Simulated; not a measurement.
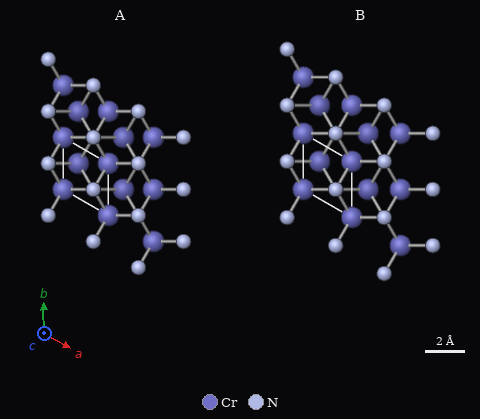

Two geometries of crystalline CrN (a generated structure, set up in P6_3/mmc), drawn at one scale. One is the start of a relaxation, the other its converged end. Style: ball-and-stick. Shown: the cell of the calculation, repeated 2 × 2 × 1 with one cell outlined, along the c axis.

The calculation used DFT PBE, scalar-relativistic, plane waves, PAW. (plane-wave cutoff 420 eV; k-point mesh 12 × 12 × 9; occupations gaussian; smearing width 0.1 eV; collinear spin; cell and atoms relaxed; force threshold 0.01 eV/Å; at most 45 steps)

> Which geometry has the lower energy?

Structure A is the relaxed one. Case: stacking AB. After 6 accepted moves (8 points after the start) the energy has fallen by 158 meV per atom. All forces vanish by symmetry, so only the cell relaxes. The pressure goes from −17.87 to 0.02 GPa. At 2 points the geometry stayed and the basis and grid were re-selected for the new cell (energy shift of 0.3 meV per atom at most each time). No atom moves by more than 0.005 Å relative to the cell. The volume changes by −8.6 %, with a = b 2.931 → 2.721 Å (−7.2 %), c 4.789 → 5.079 Å (+6.1 %). Some distances before and after: Cr–Cr 2.931 → 2.721 Å, Cr–N 2.073 → 2.020 Å. Among the angles between lasting bonds that change: N–Cr–N 70.6° → 77.9°, Cr–N–Cr 90.0° → 95.3°, Cr–N–Cr 90.0° → 84.7°. The space group stays P6_3/mmc (No. 194).

Run time: the PBE cell relaxation behind this (4 atoms in its input) took 52 s of wall time on 2 threads of Arm Neoverse V2, with a peak memory of 0.44 GiB. Command: `dft run input.yaml --threads 2 --pin off --max-ram 4096MiB --backend cpu --events-out ev --progress --plain --runs-dir out`. The host was shared, and the program was a development build.
